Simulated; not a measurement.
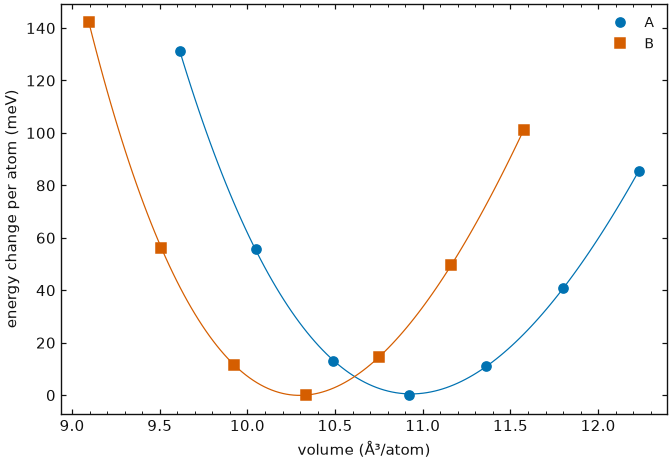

The figure compares two calculations of the energy against volume, each curve from its own zero. The first is for Co, space group Fm-3m (No. 225).

The cell holds 1 atom.

Method: plane-wave DFT, scalar-relativistic PAW made under PBE with cores redone for the functional, no dispersion; the given relaxed cell is scaled uniformly, energy at zero smearing counts from the unscaled cell, pressure at the given Fermi-Dirac smearing is positive in compression. Level: PBE, spin-polarised. The state reached is ferromagnetic.

- wave cutoff: 420 eV
- smearing width: 0.05 eV
- k mesh: 17×17×17

In the second, the level changes from PBE with spin to PBE without spin, each curve being scaled from that level's own relaxed cell. The second calculation uses k mesh 18×18×18 and smearing width 0.1 eV.

### Which of A and B is the second calculation, and what did the change do?

B. The equilibrium volume falls from 10.93 to 10.30 Å³/atom (−5.8 %) and the bulk modulus rises from 213 to 256 GPa (+20 %). The moments swell the lattice: the magnetovolume effect.

For PBE with spin, limits of the calculation: search for a lower magnetic state is off.

For PBE without spin, limits of the calculation: held non-magnetic: a magnetic state may lie lower.

V0 and the bulk modulus come from third-order Birch–Murnaghan fits.

Time and hardware: 14 timed runs behind this (PBE equation of state) needed 1.9 to 12 s of wall time each (median 5.5 s), on one thread of Intel Xeon Platinum 8259CL (Skylake/Cascade Lake). Launch command: `dft run input.yaml --threads 1 --pin off --max-ram 3584MiB --backend cpu --events-out ev --progress --plain --runs-dir out`. The hosts were shared, and the program was a development build.
